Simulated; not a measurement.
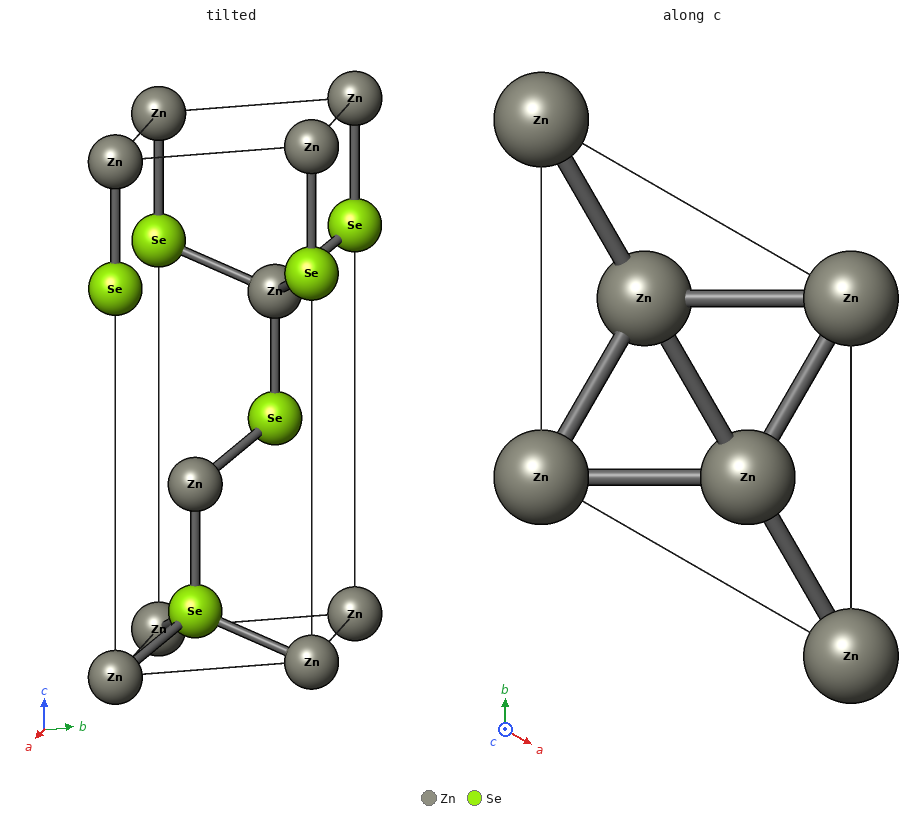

Crystal structure, ball-and-stick style, seen slightly off an axis and along the c axis. Atoms at the boundary of the conventional unit cell (the box) are drawn once for each face, edge or corner they touch.

ZnSe, space group R3m (No. 160), a = 4.006 Å, b = 4.006 Å, c = 10.318 Å, α = 90.00°, β = 90.00°, γ = 120.00°. The structure comes from a structure type filled with these elements by a generator (whether the compound takes this form wasn't checked). The cell was then strained or its atoms displaced on purpose. The program was used for an electronic-structure calculation on it.

This one geometry was computed with an electronic-structure code (DFT, plane waves, PAW) at three levels of theory: r2SCAN, PBE and HSE06. It was relaxed with r2SCAN and then strained.

Q: Which level gives the highest pressure at this volume, and what does that say about its equilibrium volume?

A: Highest: PBE (-0.8 GPa), which points to the largest equilibrium volume. Lowest, with the smallest volume: r2SCAN (-2.9 GPa). Levels within 0.5 GPa of each other can't be told apart.

Q: How does the band gap change with the level of theory?

A: PBE: a gap of 0.98 eV, direct; r2SCAN: a gap of 1.53 eV, direct; HSE06: a gap of 2.06 eV, direct.

Q: Collect the results in a table.

A:
| level | cutoff (eV) | k-mesh of the run's cell | gap (eV) | pressure (GPa) |
| --- | --- | --- | --- | --- |
| r2SCAN | 500 | 8×8×8 | 1.53 | -2.9 |
| PBE | 420 | 8×8×8 | 0.98 | -0.8 |
| HSE06 | 420 | 6×6×6 | 2.06 | -1.8 |

Gaps are taken on the k-mesh or band path of each run.

Wall time of the runs with 2 atoms in the input: PBE single point, 1.8 s; r2SCAN single point, 4.8 s; HSE06 single point, 46 s. They ran on 4 threads (processor not recorded). The times give a sense of scale, and aren't a controlled comparison. The program was a development build.
